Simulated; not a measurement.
**Nudged elastic band of SiB$_{9}$H$_{4}$N$_{9}$ (part 3 of 3)**

SiB$_{9}$H$_{4}$N$_{9}$ (slab, 23 atoms in the cell); DFT PBE, scalar-relativistic, plane waves, PAW, PAW set soft_1, no spin polarisation; cutoff 420 eV, 2×2×1 k-mesh, Fermi–Dirac smearing of 0.02 eV. It belongs to a series of runs on one base structure; here: band between the two ends.

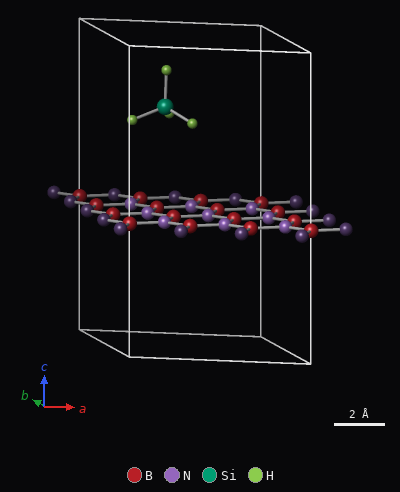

Fig. 1: The starting structure (ball-and-stick view of the cell of the calculation, with the vacuum cut short, seen slightly off an axis; neighbours outside the cell are drawn fainter). An atom can appear more than once, as a periodic image.

### Output, continued
```
  k-point 1: bands = ["-19.7814", "-19.7793", "-18.8020", "-18.8014", "-17.3341", "-17.3329", "-17.3322", "-17.3315", "-17.2418", "-11.5387", "-10.7189", "-10.7177", "-10.7169", "-10.7165", "-10.3146", "-8.1891", "-8.1887", "-7.9782", "-7.9780", "-7.9772", "-7.9766", "-7.1927", "-7.1869", "-6.8072", "-6.5933", "-6.5928", "-5.9914", "-5.9903", "-5.8662", "-5.8620", "-5.3643", "-5.3371", "-5.3344", "-4.9088", "-4.9073", "-3.7449", "-3.7415", "-3.7407", "-3.7387", "-3.5805", "2.0947", "2.4824", "2.7131", "2.7418", "2.7660", "2.7816", "2.7896", "2.9604", "3.2520", "3.4087", "3.7458", "3.8194", "3.9661", "4.3054", "4.4964", "4.7497", "4.8384", "5.1158", "5.4629", "5.6434", "6.1221", "6.2597", "6.5424"]
  k-point 2: bands = ["-19.7813", "-19.7795", "-18.8020", "-18.8014", "-17.3338", "-17.3333", "-17.3319", "-17.3316", "-17.2418", "-11.5388", "-10.7186", "-10.7183", "-10.7166", "-10.7165", "-10.3146", "-8.1890", "-8.1888", "-7.9782", "-7.9780", "-7.9773", "-7.9766", "-7.1925", "-7.1871", "-6.8072", "-6.5933", "-6.5929", "-5.9913", "-5.9903", "-5.8658", "-5.8618", "-5.3664", "-5.3362", "-5.3338", "-4.9086", "-4.9075", "-3.7445", "-3.7430", "-3.7405", "-3.7385", "-3.5795", "2.0907", "2.4786", "2.7169", "2.7393", "2.7696", "2.7829", "2.7888", "2.9522", "3.2478", "3.4118", "3.7428", "3.8281", "3.9732", "4.3040", "4.5012", "4.7777", "4.8277", "5.1145", "5.4584", "5.6375", "6.1187", "6.2725", "6.5516"]
  k-point 3: bands = ["-19.7814", "-19.7794", "-18.8020", "-18.8014", "-17.3339", "-17.3331", "-17.3322", "-17.3315", "-17.2417", "-11.5387", "-10.7189", "-10.7177", "-10.7169", "-10.7165", "-10.3145", "-8.1893", "-8.1888", "-7.9783", "-7.9780", "-7.9772", "-7.9764", "-7.1926", "-7.1870", "-6.8073", "-6.5930", "-6.5929", "-5.9917", "-5.9897", "-5.8662", "-5.8616", "-5.3634", "-5.3385", "-5.3340", "-4.9087", "-4.9079", "-3.7445", "-3.7416", "-3.7407", "-3.7390", "-3.5808", "2.1006", "2.4832", "2.7067", "2.7239", "2.7700", "2.7817", "2.7913", "2.9652", "3.2355", "3.4072", "3.7517", "3.8325", "3.9731", "4.3266", "4.4946", "4.7625", "4.8263", "5.1038", "5.4551", "5.6451", "6.1163", "6.2766", "6.5123"]
this run last wrote the band of iteration 1 to [file]
--- NEB band (5 images, 1 band iterations, 290 SCF iterations) ---
  forward barrier  = -0.000169 eV
  backward barrier = 0.002595 eV
  lagrangian_above_aufbau_ev (what the smearing adds, to first order; not taken off the barriers): saddle image -0.000000 eV, end points -0.000000 and -0.000000 eV
  climbing image's point = of a kind that is not told: the force calls were inconclusive, a negative curvature could not be distinguished from the path's own, the only one lies far off the path, or fixed occupations may fill a level only in part (lowest curvatures found: -0.00 and 0.01 eV/Å²)
  energies are F+E_penalty+E_count in eV, relative to image 0
  image     s (Å)  Δ vs image 0  max|band force component| (eV/Å)
      0    0.0000      0.000000                                 —
  *   1    0.6083     -0.000169                          1.729e-2
      2    1.2167     -0.000988                          2.090e-2
      3    1.8250     -0.002142                          1.698e-2
      4    2.4334     -0.002764                                 —
  climbing-image geometry (image 1):
  cell:  # Å, volume = 638.3574 Å³
    - [7.53, 0.0, 0.0]
    - [-3.765, 6.521171, 0.0]
    - [0.0, 0.0, 13.0]
  atoms:
    - { symbol: B, position: [-0.00031667000000000034, 0.00013037500000000012, 0.05011126750000001] }
    - { symbol: N, position: [0.221903975, 0.11123701250000001, 0.05009283500000001] }
    - { symbol: B, position: [-0.0003278974999999795, 0.33345461000000004, 0.05005441000000001] }
    - { symbol: N, position: [0.2219190125, 0.444568085, 0.0498975] }
    - { symbol: B, position: [-0.00032802499999995405, 0.6667826500000001, 0.050062480000000006] }
    - { symbol: N, position: [0.221900285, 0.7779062299999999, 0.0500024025] }
    - { symbol: B, position: [0.33302047999999995, 0.00013412250000000014, 0.050080137500000003] }
    - { symbol: N, position: [0.5552376575, 0.1112395325, 0.0500732475] }
    - { symbol: B, position: [0.3330394499999999, 0.33344582999999994, 0.049992687500000015] }
    - { symbol: N, position: [0.5552472049999999, 0.44457058749999995, 0.049997845000000006] }
    - { symbol: B, position: [0.33299021749999996, 0.6667848299999999, 0.04992444000000001] }
    - { symbol: N, position: [0.5552392225, 0.77789589, 0.0500227125] }
    - { symbol: B, position: [0.6663633699999999, 0.00016690499999999983, 0.0501063225] }
    - { symbol: N, position: [0.88857002, 0.11123952000000001, 0.05012832] }
    - { symbol: B, position: [0.6663622775, 0.3334569325, 0.050067007499999996] }
    - { symbol: N, position: [0.8885798650000001, 0.44457149500000004, 0.05010586] }
    - { symbol: B, position: [0.66638128, 0.66676995, 0.05002416500000001] }
    - { symbol: N, position: [0.8885757650000001, 0.777907415, 0.0501013925] }
    - { symbol: Si, position: [0.41432174000000005, 0.67683762, 0.366748695] }
    - { symbol: H, position: [0.494127615, 0.8907186075000001, 0.329250855] }
    - { symbol: H, position: [0.1992821125, 0.54461074, 0.3305176] }
    - { symbol: H, position: [0.5451542699999999, 0.5959473099999999, 0.3259669175] }
    - { symbol: H, position: [0.41887568250000007, 0.6761036800000001, 0.48140052250000004] }
```

### The last band as extended XYZ (Å, eV, eV/Å)
```
23
Lattice="7.5300 0.0000 0.0000 -3.7650 6.5212 0.0000 0.0000 0.0000 13.0000" Properties=species:S:1:pos:R:3:forces:R:3 image=0 energy=-5581.17564
B     0.0179   -0.0119    0.6979    0.0000   0.0003   0.0009
N     1.2730    0.7127    0.6977    0.0014  -0.0008  -0.0030
B    -1.2371    2.1618    0.6970    0.0001   0.0014   0.0026
N     0.0181    2.8864    0.6944   -0.0014   0.0005   0.0066
B    -2.4921    4.3355    0.6974   -0.0003  -0.0005   0.0012
N    -1.2371    5.0601    0.6963    0.0040  -0.0020   0.0004
B     2.5280   -0.0118    0.6975    0.0008   0.0012   0.0016
N     3.7830    0.7127    0.6978    0.0001  -0.0006  -0.0035
B     1.2733    2.1617    0.6958   -0.0015   0.0018   0.0018
N     2.5281    2.8864    0.6958    0.0017  -0.0010  -0.0020
B     0.0179    4.3356    0.6941   -0.0009   0.0011  -0.0083
N     1.2730    5.0601    0.6952   -0.0009   0.0005   0.0049
B     5.0380   -0.0117    0.6974   -0.0007  -0.0015   0.0014
N     6.2930    0.7127    0.6982    0.0009  -0.0008  -0.0037
B     3.7831    2.1618    0.6975   -0.0012   0.0006   0.0030
N     5.0380    2.8864    0.6978    0.0007  -0.0004  -0.0041
B     2.5282    4.3354    0.6963   -0.0034   0.0002   0.0014
N     3.7830    5.0602    0.6978    0.0016  -0.0006  -0.0024
Si    0.4048    4.1604    4.8416    0.0033   0.0004  -0.0031
H     0.2130    5.5609    4.3646   -0.0014   0.0012  -0.0023
H    -0.7375    3.3172    4.3837   -0.0009   0.0008   0.0001
H     1.6788    3.6161    4.2878   -0.0012  -0.0004  -0.0009
H     0.4660    4.1482    6.3317   -0.0008  -0.0013   0.0076
23
Lattice="7.5300 0.0000 0.0000 -3.7650 6.5212 0.0000 0.0000 0.0000 13.0000" Properties=species:S:1:pos:R:3:forces:R:3 image=1 energy=-5581.17580
B    -0.0029    0.0008    0.6514   -0.0001  -0.0003   0.0011
N     1.2521    0.7254    0.6512    0.0013  -0.0008  -0.0016
B    -1.2579    2.1745    0.6507    0.0007   0.0010   0.0034
N    -0.0027    2.8991    0.6487   -0.0005   0.0016   0.0043
B    -2.5129    4.3482    0.6508   -0.0012  -0.0007   0.0050
N    -1.2579    5.0729    0.6500    0.0042  -0.0016   0.0017
B     2.5071    0.0009    0.6510    0.0000   0.0021  -0.0009
N     3.7621    0.7254    0.6510    0.0007  -0.0018  -0.0011
B     1.2524    2.1745    0.6499   -0.0022   0.0012   0.0002
N     2.5072    2.8991    0.6500    0.0021  -0.0009  -0.0042
B    -0.0030    4.3482    0.6490   -0.0004  -0.0008  -0.0138
N     1.2522    5.0728    0.6503   -0.0034  -0.0009   0.0067
B     5.0171    0.0011    0.6514    0.0010  -0.0014  -0.0009
N     6.2721    0.7254    0.6517   -0.0002   0.0000  -0.0025
B     3.7622    2.1745    0.6509   -0.0019   0.0015   0.0056
N     5.0172    2.8991    0.6514    0.0007  -0.0001  -0.0060
B     2.5075    4.3481    0.6503   -0.0024   0.0002   0.0041
N     3.7622    5.0729    0.6513    0.0012  -0.0007  -0.0042
Si    0.5715    4.4138    4.7677    0.0012   0.0108   0.0008
H     0.3672    5.8085    4.2803   -0.0036   0.0059  -0.0018
H    -0.5499    3.5515    4.2967   -0.0125  -0.0071  -0.0068
H     1.8613    3.8863    4.2376    0.0153  -0.0079  -0.0063
H     0.6086    4.4090    6.2582    0.0000   0.0006   0.0172
23
Lattice="7.5300 0.0000 0.0000 -3.7650 6.5212 0.0000 0.0000 0.0000 13.0000" Properties=species:S:1:pos:R:3:forces:R:3 image=2 energy=-5581.17662
B    -0.0237    0.0136    0.6050   -0.0001  -0.0009   0.0014
N     1.2313    0.7381    0.6047    0.0010  -0.0006  -0.0003
B    -1.2788    2.1872    0.6044    0.0011   0.0003   0.0037
N    -0.0236    2.9118    0.6029   -0.0003   0.0026   0.0028
B    -2.5337    4.3609    0.6042   -0.0018  -0.0003   0.0085
N    -1.2787    5.0856    0.6038    0.0040  -0.0013   0.0024
B     2.4863    0.0136    0.6046   -0.0007   0.0026  -0.0035
N     3.7413    0.7382    0.6041    0.0013  -0.0027   0.0010
B     1.2315    2.1872    0.6040   -0.0026   0.0005  -0.0008
N     2.4863    2.9118    0.6041    0.0023  -0.0008  -0.0062
B    -0.0240    4.3608    0.6039   -0.0001  -0.0022  -0.0164
N     1.2313    5.0855    0.6054   -0.0054  -0.0017   0.0091
B     4.9962    0.0139    0.6053    0.0026  -0.0010  -0.0040
N     6.2513    0.7381    0.6051   -0.0013   0.0008  -0.0015
B     3.7414    2.1873    0.6042   -0.0024   0.0022   0.0082
N     4.9963    2.9118    0.6050    0.0006   0.0001  -0.0081
B     2.4867    4.3608    0.6044   -0.0012   0.0001   0.0066
N     3.7413    5.0856    0.6048    0.0008  -0.0007  -0.0062
Si    0.7383    4.6671    4.6939    0.0008   0.0140   0.0014
H     0.5215    6.0562    4.1959   -0.0046   0.0069  -0.0011
H    -0.3622    3.7858    4.2097   -0.0154  -0.0095  -0.0098
H     2.0437    4.1564    4.1873    0.0214  -0.0099  -0.0069
H     0.7512    4.6698    6.1847    0.0001   0.0015   0.0193
23
Lattice="7.5300 0.0000 0.0000 -3.7650 6.5212 0.0000 0.0000 0.0000 13.0000" Properties=species:S:1:pos:R:3:forces:R:3 image=3 energy=-5581.17778
B    -0.0445    0.0263    0.5585    0.0000  -0.0018   0.0016
N     1.2105    0.7508    0.5582    0.0008  -0.0001   0.0010
B    -1.2996    2.2000    0.5581    0.0005  -0.0010   0.0040
N    -0.0445    2.9244    0.5572   -0.0005   0.0042   0.0026
B    -2.5545    4.3736    0.5576   -0.0025   0.0002   0.0116
N    -1.2996    5.0983    0.5576    0.0036  -0.0017   0.0031
B     2.4655    0.0262    0.5582   -0.0014   0.0030  -0.0059
N     3.7204    0.7509    0.5572    0.0016  -0.0034   0.0030
B     1.2106    2.1999    0.5580   -0.0021  -0.0005  -0.0013
N     2.4655    2.9246    0.5583    0.0025  -0.0006  -0.0079
B    -0.0449    4.3735    0.5588    0.0013  -0.0021  -0.0169
N     1.2105    5.0983    0.5604   -0.0064  -0.0015   0.0112
B     4.9753    0.0267    0.5593    0.0040  -0.0010  -0.0082
N     6.2304    0.7508    0.5586   -0.0022   0.0018  -0.0004
B     3.7206    2.2000    0.5576   -0.0028   0.0028   0.0107
N     4.9755    2.9245    0.5585    0.0007   0.0001  -0.0100
B     2.4659    4.3735    0.5584   -0.0008   0.0002   0.0086
N     3.7205    5.0983    0.5584    0.0006  -0.0006  -0.0082
Si    0.9050    4.9204    4.6201    0.0011   0.0091  -0.0002
H     0.6757    6.3038    4.1115   -0.0042   0.0042  -0.0003
H    -0.1746    4.0202    4.1228   -0.0105  -0.0059  -0.0077
H     2.2262    4.4265    4.1371    0.0165  -0.0070  -0.0041
H     0.8937    4.9307    6.1112    0.0000   0.0016   0.0139
23
Lattice="7.5300 0.0000 0.0000 -3.7650 6.5212 0.0000 0.0000 0.0000 13.0000" Properties=species:S:1:pos:R:3:forces:R:3 image=4 energy=-5581.17840
B    -0.0654    0.0390    0.5120    0.0002  -0.0028   0.0014
N     1.1896    0.7635    0.5117    0.0005   0.0007   0.0021
B    -1.3204    2.2127    0.5117   -0.0008  -0.0030   0.0043
N    -0.0654    2.9371    0.5115   -0.0007   0.0060   0.0036
B    -2.5753    4.3863    0.5110   -0.0034   0.0013   0.0145
N    -1.3204    5.1110    0.5114    0.0029  -0.0027   0.0040
B     2.4446    0.0389    0.5118   -0.0017   0.0036  -0.0080
N     3.6995    0.7637    0.5104    0.0015  -0.0040   0.0051
B     1.1897    2.2127    0.5121   -0.0006  -0.0018  -0.0016
N     2.4446    2.9373    0.5124    0.0028  -0.0010  -0.0098
B    -0.0658    4.3861    0.5137    0.0048   0.0003  -0.0169
N     1.1897    5.1110    0.5155   -0.0059  -0.0003   0.0111
B     4.9544    0.0395    0.5133    0.0048  -0.0031  -0.0137
N     6.2096    0.7635    0.5120   -0.0022   0.0035   0.0005
B     3.6997    2.2127    0.5109   -0.0036   0.0030   0.0133
N     4.9547    2.9372    0.5121    0.0011   0.0000  -0.0120
B     2.4451    4.3862    0.5125   -0.0023   0.0010   0.0103
N     3.6997    5.1110    0.5119    0.0011  -0.0002  -0.0104
Si    1.0718    5.1738    4.5462    0.0016  -0.0038  -0.0017
H     0.8300    6.5515    4.0272   -0.0024  -0.0024   0.0007
H     0.0131    4.2545    4.0358    0.0020   0.0045   0.0007
H     2.4086    4.6967    4.0868   -0.0001   0.0001   0.0014
H     1.0363    5.1915    6.0377    0.0003   0.0007   0.0009
```

The run was set up as follows.

### Input
```yaml
crystal:
  lattice:
    - [7.53, 0.0, 0.0]
    - [-3.765, 6.521171, 0.0]
    - [0.0, 0.0, 13.0]
  atoms:
    - { symbol: B, position: [0.00147377, -0.00181992, 0.05368766] }
    - { symbol: "N", position: [0.22369568, 0.10928815, 0.05367063] }
    - { symbol: B, position: [0.00146194, 0.33150276, 0.05361787] }
    - { symbol: "N", position: [0.22372023, 0.44262649, 0.05341563] }
    - { symbol: B, position: [0.00146035, 0.66483506, 0.05364625] }
    - { symbol: "N", position: [0.22369193, 0.77595648, 0.05355787] }
    - { symbol: B, position: [0.33481539, -0.00181128, 0.0536502] }
    - { symbol: "N", position: [0.55703109, 0.10928369, 0.05367823] }
    - { symbol: B, position: [0.33483731, 0.33149221, 0.0535257] }
    - { symbol: "N", position: [0.55704101, 0.44261859, 0.05352561] }
    - { symbol: B, position: [0.33480324, 0.66484932, 0.05339541] }
    - { symbol: "N", position: [0.55702969, 0.77594248, 0.05348] }
    - { symbol: B, position: [0.66815439, -0.00179758, 0.05364798] }
    - { symbol: "N", position: [0.89036485, 0.10929449, 0.05370894] }
    - { symbol: B, position: [0.66815275, 0.33150476, 0.05365537] }
    - { symbol: "N", position: [0.89037396, 0.44262302, 0.05367629] }
    - { symbol: B, position: [0.66816689, 0.66482261, 0.05355774] }
    - { symbol: "N", position: [0.89036588, 0.77595901, 0.05367596] }
    - { symbol: Si, position: [0.37275446, 0.63799012, 0.37242774] }
    - { symbol: H, position: [0.45465413, 0.85274228, 0.33574003] }
    - { symbol: H, position: [0.15639473, 0.50867517, 0.33720893] }
    - { symbol: H, position: [0.50021194, 0.55452344, 0.32983157] }
    - { symbol: H, position: [0.37994429, 0.63610555, 0.48705581] }
basis:
  ecutwfc: 420.0
kpoints:
  mp_grid: { grid: [2, 2, 1] }
hamiltonian:
  xc: pbe
  pseudopotentials: { kind: paw, paw: { folder: soft_1 } }
scf:
  occupations: { method: fermi_dirac, width: 0.02 }
  lower_state_search: "off"
neb:
  images: 3
  f_tol: 0.03
  initial_path: linear
  max_iterations: 59
  optimiser: fire
  spring: { min: 2.0, max: 10.0 }
  final_atoms:
    - { symbol: B, position: [-0.00568799, 0.00598126, 0.03938209] }
    - { symbol: "N", position: [0.21652886, 0.1170836, 0.03935945] }
    - { symbol: B, position: [-0.00569741, 0.33931016, 0.03936403] }
    - { symbol: "N", position: [0.21651536, 0.45039287, 0.03934311] }
    - { symbol: B, position: [-0.00569315, 0.67262542, 0.03931117] }
    - { symbol: "N", position: [0.21652535, 0.78375548, 0.039336] }
    - { symbol: B, position: [0.32763575, 0.00597033, 0.03936995] }
    - { symbol: "N", position: [0.54985736, 0.11710706, 0.0392583] }
    - { symbol: B, position: [0.32764587, 0.33930669, 0.03939365] }
    - { symbol: "N", position: [0.54986579, 0.45042658, 0.03941455] }
    - { symbol: B, position: [0.32755115, 0.67259136, 0.03951153] }
    - { symbol: "N", position: [0.54986782, 0.78375612, 0.03965085] }
    - { symbol: B, position: [0.66099031, 0.00606036, 0.03948135] }
    - { symbol: "N", position: [0.88318553, 0.11707461, 0.03938646] }
    - { symbol: B, position: [0.66099086, 0.33931345, 0.03930192] }
    - { symbol: "N", position: [0.88319758, 0.45041692, 0.03939457] }
    - { symbol: B, position: [0.66102445, 0.67261197, 0.03942344] }
    - { symbol: "N", position: [0.88320542, 0.78375263, 0.03937769] }
    - { symbol: Si, position: [0.53902358, 0.79338012, 0.34971156] }
    - { symbol: H, position: [0.61254807, 1.00464759, 0.30978333] }
    - { symbol: H, position: [0.32794426, 0.65241745, 0.31044361] }
    - { symbol: H, position: [0.67998126, 0.72021892, 0.31437296] }
    - { symbol: H, position: [0.53566986, 0.79609807, 0.46443466] }
  order_check: true
```

Launched with:
```bash
dft run input.yaml --threads 1 --pin off --max-ram 3072MiB --backend cpu --events-out ev --progress --plain --runs-dir out
```

### Results in brief

```json
{"quantity": "outcome", "value": "converged"}
{"quantity": "highest image above the start", "value": "0.000 eV"}
{"quantity": "highest image above the end", "value": "0.003 eV"}
{"quantity": "electrons treated", "value": "80"}
{"quantity": "hardware", "value": "1 thread of Arm Neoverse V1, 24 GiB of memory available, shared host"}
{"quantity": "wall time", "value": "6.2 min"}
{"quantity": "peak memory", "value": "1 GiB"}
```
